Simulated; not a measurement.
Structure (in its standard cell), coordinates from a relaxation with DFT, LDA (PW92), plane waves (420 eV) with PAW, scalar-relativistic; the starting structure was generated, so it need not be a known form of this composition:

```xyz
3
Lattice="4.5188 0.0000 0.0000 -2.2594 3.9134 0.0000 0.0000 0.0000 2.7959" Properties=species:S:1:pos:R:3 pbc="T T T"
Al    0.0000    0.0000    0.0000
Al    0.0000    2.6089    1.3979
Al    2.2594    1.3045    1.3979
```

> What does the kinematic electron diffraction pattern along [001] look like at 200 kV (B = 0.8 Å²)?

The spots form a hexagonal net with both shortest vectors at d = 2.26 Å, 60.0° apart. They are 2 -1 0 and 1 1 0. The pattern has symmetry 6mm. Reflections such as 0 1 0, 1 -1 0, 1 0 0 are allowed by the space group alone, but for these atoms absent or too weak to see.

Strongest reflections with d > 0.80 Å, one of each family (|F|² from tabulated Gaussian fits of the electron scattering factors, times a small damping for the curvature of the Ewald sphere):

| hkl | d (Å) | I (strongest = 100) |
| --- | --- | --- |
| 2 -1 0 | 2.259 | 100 |
| 3 0 0 | 1.304 | 20 |
| 4 -2 0 | 1.130 | 13 |
| 5 -1 0 | 0.854 | 5 |

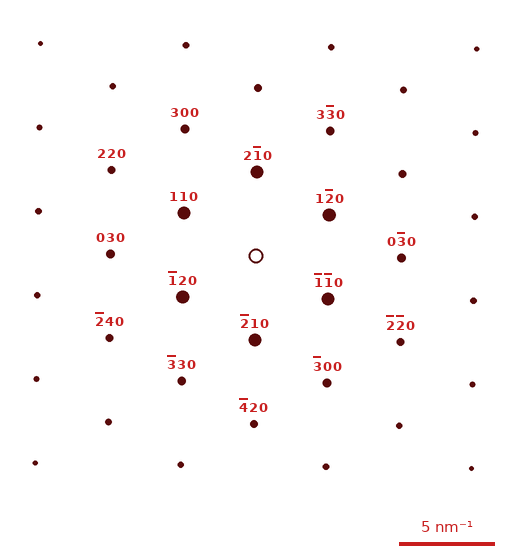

Calculated pattern, seen from the source side with [001] pointing towards the source.

The run behind this (3 atoms in its input) took 3 s of wall time on 2 threads (processor not recorded). The program was a development build.
